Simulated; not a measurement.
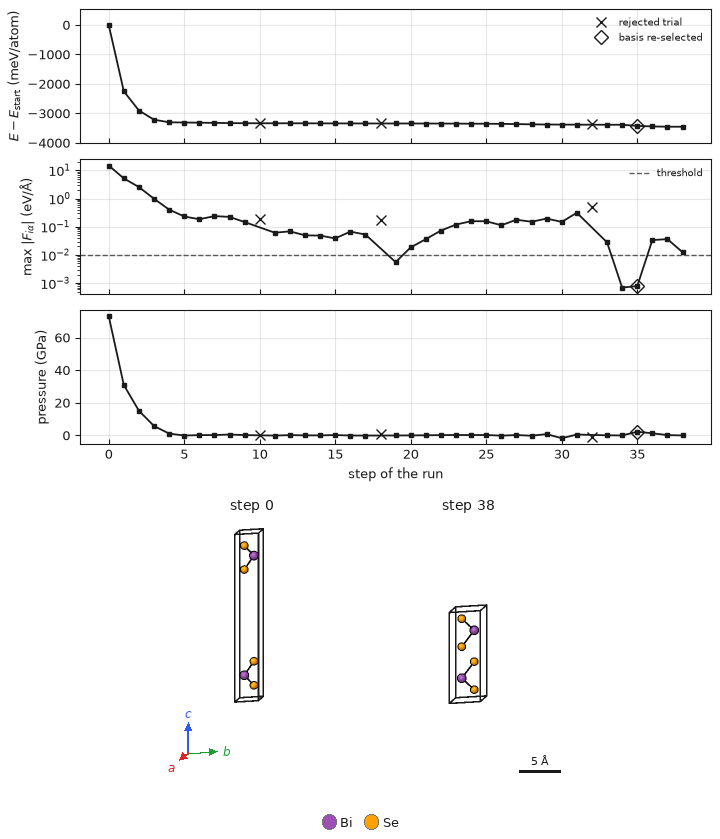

First and last geometry of a relaxation of solid BiSe2 (built on the MoS2-164 type type), with the history of the run. The picture is a ball-and-stick view of the cell of the calculation, seen slightly off an axis.

Level of theory: DFT, PBEsol, plane waves, PAW. Set-up: plane-wave cutoff 420 eV; k-point mesh 9 × 9 × 2; occupations fermi dirac; smearing width 0.03 eV; no spin polarisation; cell and atoms relaxed; force threshold 0.01 eV/Å; at most 120 steps.

### Read the history and describe the run.

The run was cut off at its time limit before the relaxation converged, so the last structure is only a point on the way. The energy falls by 3451 meV per atom in 34 accepted moves (38 points after the start). The largest force component goes from 15 to 0.013 eV/Å. Pressure: 73.17 GPa at the start and 0.00 GPa at the end. The line search rejected the trial steps at points 10, 18, 32 of the run, counted from 0. The SCF was repeated once at an unchanged geometry on a basis and grid sized afresh for the cell, which shifted the energy by 38.5 meV per atom at most. The largest moves relative to the cell, 2.09 Å, are those of Se atoms. Largest moves by element: Se 2.09 Å, Bi 1.15 Å. The volume changes by −7.0 %, with a = b 3.091 → 4.046 Å (+30.9 %), c 21.034 → 11.409 Å (−45.8 %). Near-neighbour distances that change, for instance: Se–Se 11.898 → 3.204 Å, Se–Se 3.091 → 4.046 Å, Bi–Bi 3.091 → 4.046 Å, Bi–Se 2.335 → 2.924 Å. Among the angles between lasting bonds that change: Se–Bi–Se 80.3° → 73.9°, Bi–Se–Bi 82.9° → 87.6°, Se–Bi–Se 82.9° → 87.6°. The space group (tolerance 0.01 Å) goes from P-3m1 (No. 164) to P6_3/mmc (No. 194).

| step | E − E(0), meV/atom | largest force component, eV/Å | pressure, GPa | volume, Å³/atom | note |
| --- | --- | --- | --- | --- | --- |
| 0 | 0.00 | 14.7989 | 73.17 | 29.005 |  |
| 1 | -2248.90 | 5.1689 | 30.92 | 32.267 |  |
| 2 | -2900.57 | 2.5502 | 15.14 | 36.256 |  |
| 3 | -3213.03 | 0.9828 | 5.77 | 40.038 |  |
| 4 | -3300.01 | 0.4052 | 1.14 | 43.404 |  |
| 5 | -3307.84 | 0.2314 | -0.05 | 43.901 |  |
| 6 | -3313.62 | 0.1843 | 0.19 | 42.383 |  |
| 7 | -3320.31 | 0.2385 | 0.25 | 40.651 |  |
| 8 | -3327.80 | 0.2236 | 0.54 | 39.270 |  |
| 9 | -3332.25 | 0.1470 | 0.22 | 38.477 |  |
| 10 | -3332.05 | 0.1896 | 0.08 | 37.643 | rejected |
| 11 | -3333.38 | 0.0614 | -0.09 | 38.137 |  |
| 13 | -3335.35 | 0.0496 | 0.05 | 36.421 |  |
| 14 | -3336.87 | 0.0487 | 0.03 | 35.305 |  |
| 16 | -3338.95 | 0.0673 | -0.06 | 33.205 |  |
| 17 | -3339.96 | 0.0529 | -0.07 | 32.245 |  |
| 19 | -3340.54 | 0.0056 | -0.03 | 31.764 |  |
| 20 | -3341.05 | 0.0186 | 0.02 | 31.278 |  |
| 22 | -3343.25 | 0.0734 | 0.20 | 29.689 |  |
| 23 | -3345.32 | 0.1196 | 0.26 | 28.871 |  |
| 25 | -3349.42 | 0.1566 | 0.27 | 28.010 |  |
| 26 | -3354.53 | 0.1129 | -0.13 | 27.417 |  |
| 28 | -3369.12 | 0.1501 | -0.17 | 26.198 |  |
| 29 | -3375.80 | 0.1951 | 0.80 | 25.418 |  |
| 31 | -3380.79 | 0.3129 | 0.55 | 24.963 |  |
| 32 | -3372.48 | 0.5172 | -1.08 | 25.444 | rejected |
| 34 | -3384.08 | 0.0007 | 0.00 | 25.263 |  |
| 35 | -3422.55 | 0.0008 | 2.26 | 25.263 | same geometry, new basis |
| 37 | -3450.46 | 0.0364 | 0.21 | 26.824 |  |
| 38 | -3450.86 | 0.0125 | 0.00 | 26.962 |  |

Time and hardware: the PBEsol relaxation behind this (6 atoms in its input) was stopped at its time limit after 9.3 min of wall time on 2 threads of Intel Xeon at 2.5 GHz (Skylake/Cascade Lake), with a peak memory of 0.61 GiB. Command: `dft run input.yaml --threads 2 --pin off --max-ram 2211MiB --backend cpu --events-out ev --progress --plain --runs-dir out`. The host was shared, and the program was a development build.
